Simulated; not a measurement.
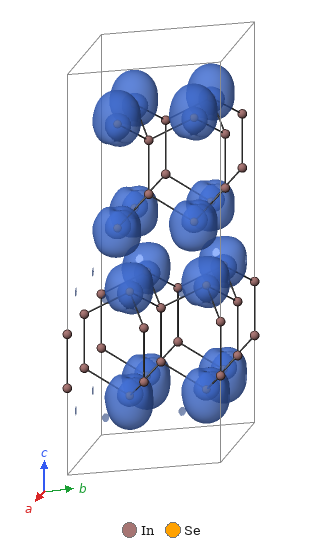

InSe (slab). Isosurface of the ELF at 0.7 (blue), seen slightly off an axis. Only the valence region is drawn (cores and ρ < 0.01 e/Å³ removed). Sticks mark near contacts.

A point of a scan over the structure, not its minimum; PAW files of the earlier set (soft_1).

The calculation used DFT PBE+D3(BJ), scalar-relativistic, plane waves, PAW.

Q: Describe the localisation domains.

A: The surface consists of four regions wrapped around Se (the valence shell of each), counted in one cell of 8 atoms. Counts are for one cell; the picture repeats the cell along the surface. Along the contacts the grid gives the following. In–Se (2.66 Å): the ELF is about 0.50 at the midpoint. In–In (2.79 Å): the ELF reaches about 0.55 near the midpoint.

The PBE+D3(BJ) single point behind this (8 atoms in its input) needed 56 s (wall time) on one thread of AMD EPYC 9R45 (Zen 5), with a peak memory of 1.1 GiB. The host was shared, and the program was a development build.
